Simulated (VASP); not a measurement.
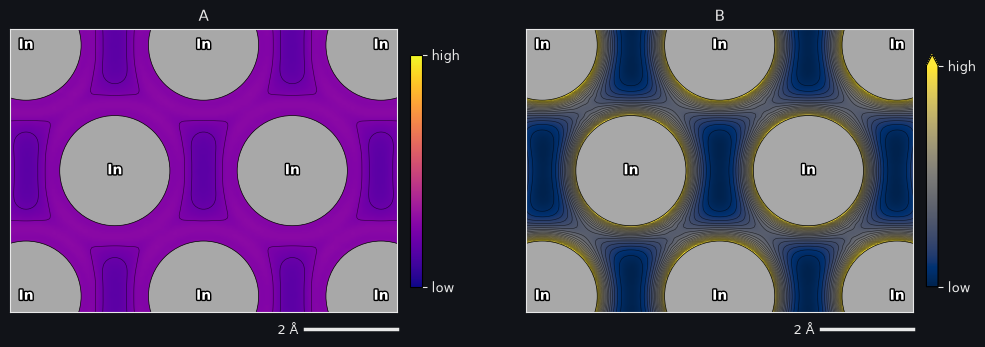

In: 2 fields on the (101̄) plane of the conventional cell, with unlabelled colour scales. Grey discs cover the atomic cores.

Space group Im-3m; a generated structure, not necessarily the stable one; changed on purpose from its base cell (volume × 1.12); computed pressure about −4 GPa in this cell.

Computed with Kohn-Sham DFT of a periodic cell, PBEsol, VASP PAW PBE potentials, recommended (VASP 6.6.1).

```
In
1.0
     3.87025    0.00000    0.00000
     0.00000    3.87025    0.00000
     0.00000    0.00000    3.87025
In
2
Direct
  0.00000 0.00000 0.00000
  0.50000 0.50000 0.50000
```

Question: The panels show electron localisation function and valence pseudo-density in some order. Assign them.

Answer: Panel A: electron localisation function. Panel B: valence pseudo-density. From the grid: In–In (3.35 Å): ρ is about 0.12 e/Å³ halfway; the ELF is about 0.25 at the midpoint; no shared electron pair shows on this line.

Time and hardware: the PBEsol single point behind this needed 36 s of wall time on one MPI rank of Intel Xeon Platinum 8259CL (Skylake/Cascade Lake). The command was `mpirun -np 1 vasp_std > vasp.out`. The host was shared with other jobs, which can slow a run.
